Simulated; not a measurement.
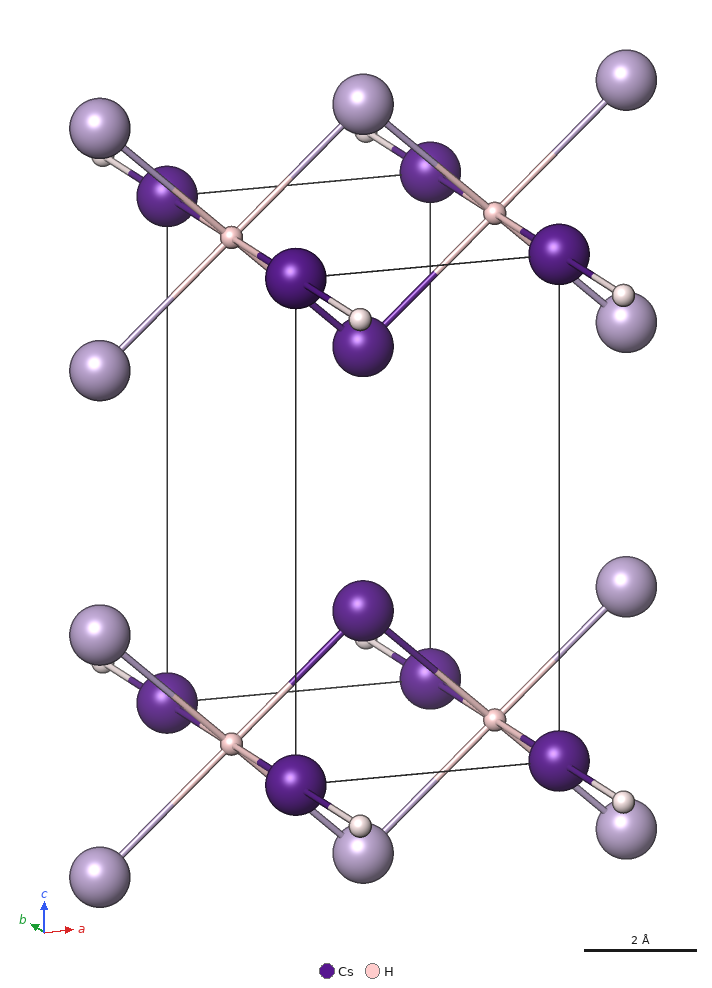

Structure drawing (ball-and-stick), viewed slightly off an axis. One conventional unit cell is framed, with atoms on its boundary repeated. Periodic images bonded to atoms of the box are shown as well, in fainter colours. Cell: a = 5.04 Å, b = 6.50 Å, c = 9.34 Å, α = 90.00°, β = 90.00°, γ = 90.00°.

Its origin is a random cell made by a generator, so it need not be a real form of the compound. Earlier steps of the study may have refined or changed the cell and positions. It was the input of a calculation with the program.

### Characterise what is shown.

The material is Cs3H. The structure has Pmmm (No. 47) symmetry and a primitive orthorhombic lattice. Atoms per cell: 4 (3 Cs, 1 H). Cs is surrounded by two H at about 3.2 to 3.4 Å. The neighbours of H are six Cs in an octahedral arrangement at about 3.2 to 3.4 Å. The contacts within bonding distance build Cs3H layers parallel to (001).

All computed values are from DFT PBE, scalar-relativistic, plane waves, PAW. Settings: E_cut = 420 eV, a 10×8×6 mesh of k-points, Gaussian smearing of 0.1 eV, no spin polarisation.

### Metal or not?

No gap: in this calculation bands cross the Fermi level.

### What charge does Bader's analysis assign to each element?

Cs +0.11 to +0.34 e; H -0.79 e.

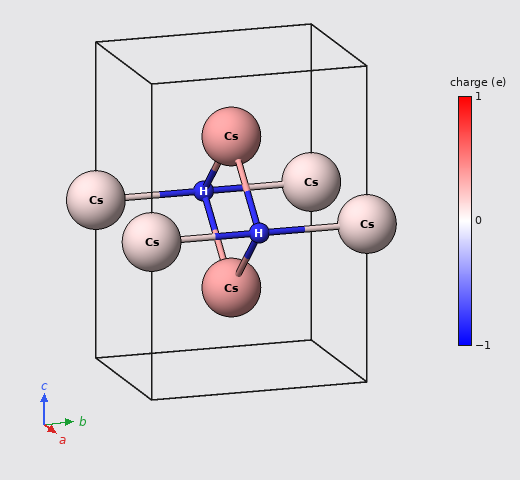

The atoms coloured by those charges. The run's cell of 4 atoms is drawn, so axes and origin can differ from the first picture.

### Can this geometry be taken as optimised?

Yes. All forces vanish to within 0.01 eV/Å. The pressure is 0.0 GPa, close to zero.

Timing: the PBE single point behind this (4 atoms in its input) took 94 s of wall time on one thread of Intel Xeon 6975P-C (Granite Rapids), with a peak memory of 1.3 GiB. The command was `dft run input.yaml --threads 1 --pin off --max-ram 2560MiB --backend cpu --events-out ev --progress --plain --runs-dir out`. The host was shared with other jobs. The program was a development build.
